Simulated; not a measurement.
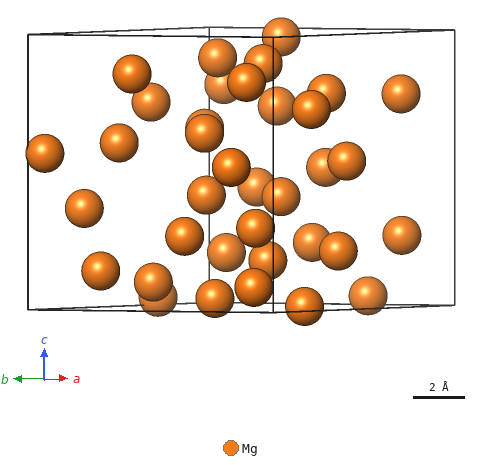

Starting frame of a dynamics run of a 36-atom cell of Mg. It starts from the last geometry of an earlier run, with fresh velocities. A spheres-only model of the simulation cell, seen from a free direction.

Level of theory: DFT PBEsol, scalar-relativistic, plane waves, PAW.

Input file:
```yaml
accuracy: low
crystal:
  lattice:
    - [10.08925, 0.0, 0.0]
    - [-5.044625, 8.737547, 0.0]
    - [0.0, 0.0, 10.923295]
  atoms:
    - { symbol: Mg, position: [-0.02428575, -0.07799281, -0.21083916] }
    - { symbol: Mg, position: [0.11858708, 0.16549885, 0.08267971] }
    - { symbol: Mg, position: [-0.1111274, -0.35964805, 0.71633855] }
    - { symbol: Mg, position: [-0.19662944, 0.0719601, 0.76841224] }
    - { symbol: Mg, position: [-0.01446084, 0.34096061, 0.02754958] }
    - { symbol: Mg, position: [0.20155798, 0.50906739, 0.26259022] }
    - { symbol: Mg, position: [0.08020239, 0.22927102, 0.51889649] }
    - { symbol: Mg, position: [0.25993051, 0.81909361, 0.59712028] }
    - { symbol: Mg, position: [0.09708702, 0.64639189, -0.14648066] }
    - { symbol: Mg, position: [0.12215495, 0.79258391, 0.13581844] }
    - { symbol: Mg, position: [0.22389346, 0.93487295, 0.35887842] }
    - { symbol: Mg, position: [0.31257422, 1.0749439, 0.72484537] }
    - { symbol: Mg, position: [0.31281737, 0.10242218, 0.0089007] }
    - { symbol: Mg, position: [0.61813949, 0.42443258, 0.39643351] }
    - { symbol: Mg, position: [0.04743701, -0.03485606, 0.56341565] }
    - { symbol: Mg, position: [0.50197103, 0.41120037, 0.88319945] }
    - { symbol: Mg, position: [0.19419337, 0.2515852, -0.17551979] }
    - { symbol: Mg, position: [0.29253736, 0.45315033, 0.03501386] }
    - { symbol: Mg, position: [0.24380136, 0.25102833, 0.29325928] }
    - { symbol: Mg, position: [0.29314874, 0.49596851, 0.63463205] }
    - { symbol: Mg, position: [0.37642997, 0.76626228, 0.08882569] }
    - { symbol: Mg, position: [0.50615098, 1.10810067, 0.20506023] }
    - { symbol: Mg, position: [0.41380862, 0.57754175, 0.40568831] }
    - { symbol: Mg, position: [0.53638761, 0.89398617, 0.73726232] }
    - { symbol: Mg, position: [0.70087552, -0.01326205, 0.02311187] }
    - { symbol: Mg, position: [0.86332015, 0.11292184, 0.2525974] }
    - { symbol: Mg, position: [0.52327679, 0.08632309, 0.53143996] }
    - { symbol: Mg, position: [0.61739829, 0.23875554, 0.77380792] }
    - { symbol: Mg, position: [0.8609036, 0.47638235, 0.2234958] }
    - { symbol: Mg, position: [0.89335988, 0.72631822, 0.42108216] }
    - { symbol: Mg, position: [0.87111527, 0.42965214, 0.49620444] }
    - { symbol: Mg, position: [0.82303703, 0.57512122, 0.96987643] }
    - { symbol: Mg, position: [0.4838617, 0.37896273, 0.16836468] }
    - { symbol: Mg, position: [0.71310215, 0.7172651, 0.18804289] }
    - { symbol: Mg, position: [0.61626423, 0.73422993, 0.64199843] }
    - { symbol: Mg, position: [0.62717809, 0.68950437, 0.89799728] }
basis:
  ecutwfc: 150.0
kpoints:
  mp_grid: { grid: [1, 1, 1] }
hamiltonian:
  xc: pbesol
scf:
  occupations: { method: fermi_dirac, width: 0.16 }
  lower_state_search: "off"
  max_iter: 73
md:
  timestep: 2
  n_steps: 200
  ensemble: nvt_langevin
  temperature: 1080.0
  initial_velocities: maxwell_boltzmann
  seed: 362262
  friction: 0.02
```

Command:
```bash
dft run input.yaml --threads 4 --pin off --max-ram 10240MiB --backend cpu --events-out ev --progress --plain --runs-dir out
```

Predict how the run goes.

Answer. The mean temperature in the second half is 941 K (standard deviation 88 K). The potential energy in the second half lies on average 124 meV per atom below the first frame. In the second half of the run the atoms are, in the root-mean-square, this far from where they began (common drift taken out): Mg 0.94 Å. That is a large part of the typical shortest distance between atoms in the first frame, about 2.7 Å and still growing: the atoms leave their places as in a liquid. The plane-wave cutoff is below what these potentials need, so energies and forces are off.

Along the run (each row but the first and the last is the mean over the interval that it begins):

```tsv
time (fs)	potential energy (meV/atom)	T (K)
0.0	0.0	1050
66.0	-116.7	1172
132.0	-124.5	1000
198.0	-129.2	892
264.0	-119.4	951
330.0	-122.9	976
396.0	-119.9	984
```

The paths of the atoms:

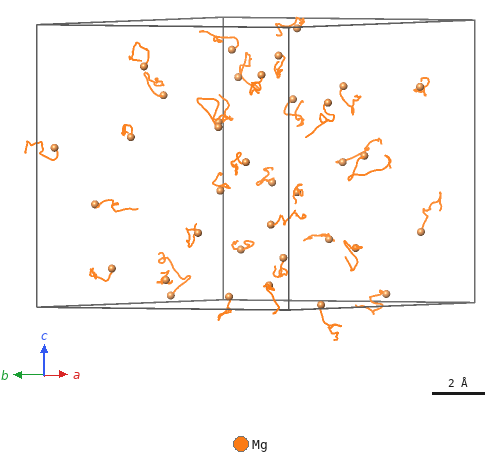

Limits of the set-up: the k-point mesh may be coarse for a cell with partly filled bands; the cutoff lies below the recommended one; the program's low-accuracy preset was used.

Cost: a run of the PBEsol dynamics calculation behind this (36 atoms in its input) took 2.3 min of wall time on 4 threads of Intel Xeon 6975P-C (Granite Rapids), with a peak memory of 0.46 GiB. The host was shared, so the time is rough. The program was a development build.
